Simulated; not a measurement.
Fe

```xyz
8
Lattice="5.0000 0.0000 0.0000 0.0000 5.0000 0.0000 0.0000 0.0000 5.0000" Properties=species:S:1:pos:R:3 pbc="T T T"
Fe    3.7500    1.2500    1.2500
Fe    1.2500    3.7500    1.2500
Fe    1.2500    1.2500    3.7500
Fe    3.7500    3.7500    3.7500
Fe    2.5000    0.0000    0.0000
Fe    0.0000    2.5000    0.0000
Fe    0.0000    0.0000    2.5000
Fe    2.5000    2.5000    2.5000
```

Space group Fd-3m (the run itself found F-43m); set up as Fe, diamond; a generated structure, not necessarily the stable one; changed on purpose from its base cell (volume × 1.08); computed pressure about −10 GPa in this cell; the program warned that a starting moment wasn't kept; spin-polarised, but the moments vanished.

Theory: DFT, PBE, plane waves (420 eV) with PAW, scalar-relativistic.

> What will maps of the valence pseudo-density and electron localisation function show?

Fe–Fe (2.17 Å): ρ at the midpoint is about 0.67 e/Å³; the ELF is about 0.35 at the midpoint.

> Metal or insulator at this level of theory?

It is gapless in this calculation (a metal or semimetal).

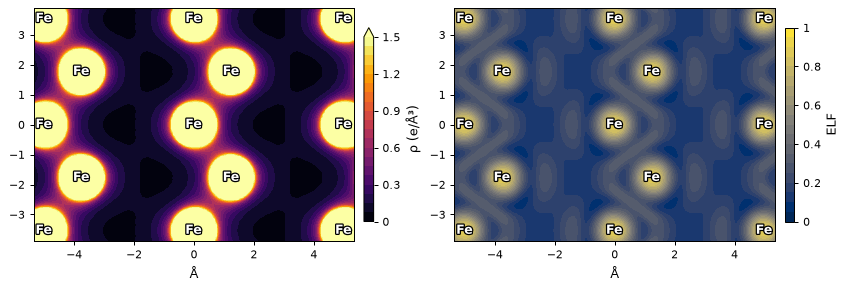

Computed valence pseudo-density and electron localisation function on the (101) plane of the conventional cell, in this order. 

In a PAW calculation such maps are meaningful between the atoms, not at the nuclei.

Cost: the PBE equation of state behind this (2 atoms in its input) needed 60 s of wall time on one thread of Intel Xeon Platinum 8259CL (Skylake/Cascade Lake). Launch command: `dft run input.yaml --threads 1 --pin off --max-ram 3584MiB --backend cpu --events-out ev --progress --plain --runs-dir out`. The host was shared with other jobs. The program was a development build.
